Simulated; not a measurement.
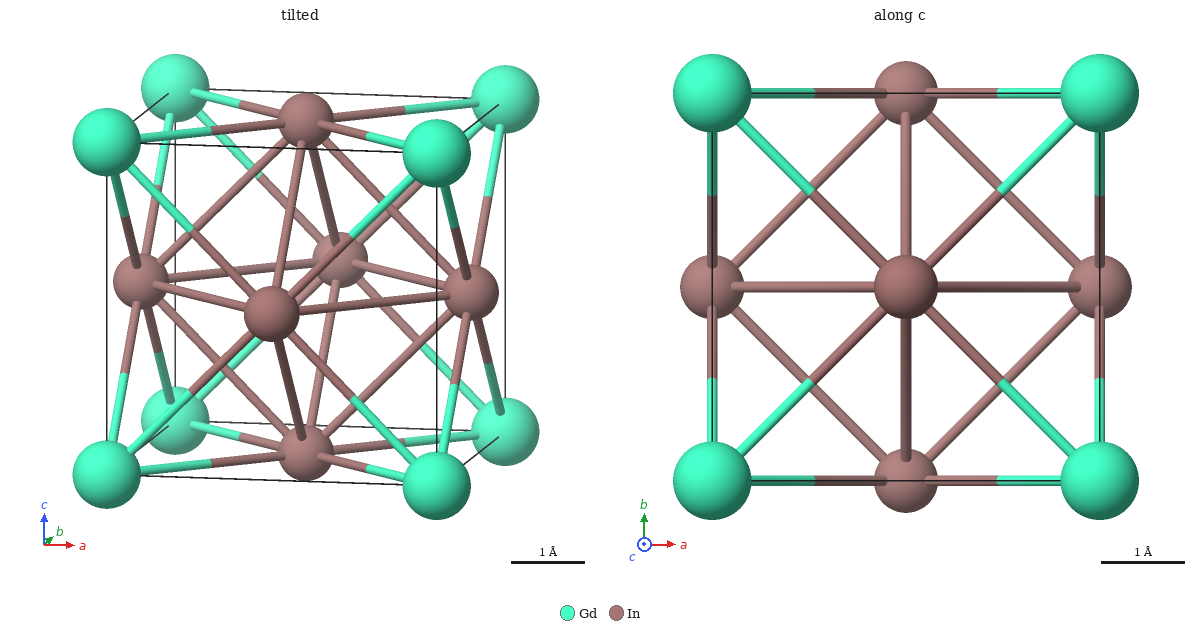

Structure drawing (ball-and-stick), viewed slightly off an axis and along the c axis. The wireframe shows the conventional unit cell.

GdIn$_{3}$, Cu₃Au (L1₂) type, space group Pm-3m (No. 221), a = 4.672 Å, b = 4.672 Å, c = 4.672 Å, α = 90.00°, β = 90.00°, γ = 90.00°. The model was built from a structure type filled with these elements by a generator (whether the compound takes this form wasn't checked). Earlier steps of the study, as a rule a relaxation of our own, may have changed the cell and positions, so they can lie some per cent off the listed ones. It was the input of a calculation with the program.

This one geometry was computed with an electronic-structure code (DFT, plane waves, PAW) at three levels of theory: PBE+U (U_eff = 7.00 eV on Gd f), PBE+U (U_eff = 2.00 eV on Gd f) and PBE+U (U_eff = 5.00 eV on Gd f).

### How does the band gap change with the level of theory?

All levels give a metal.

### Collect the results in a table.

| level | cutoff (eV) | k-mesh of the run's cell | gap (eV) | pressure (GPa) | absolute moment (μB/atom) |
| --- | --- | --- | --- | --- | --- |
| PBE+U (U_eff = 7.00 eV on Gd f) | 420 | 6×6×3 | metal | 0.0 | 1.86 |
| PBE+U (U_eff = 2.00 eV on Gd f) | 420 | 6×6×3 | metal | -0.1 | 1.85 |
| PBE+U (U_eff = 5.00 eV on Gd f) | 420 | 6×6×3 | metal | -0.1 | 1.86 |

Gaps are taken on the k-mesh or band path of each run.

Cost: 3 timed runs behind this (PBE+U single point; inputs of 8 atoms) took 29 to 33 s of wall time each, on 2 threads of Arm Neoverse V2. Launch command: `dft run input.yaml --threads 2 --pin off --max-ram 2662MiB --backend cpu --events-out ev --progress --plain --runs-dir out`. The hosts were shared, so the times are rough. The program was a development build.
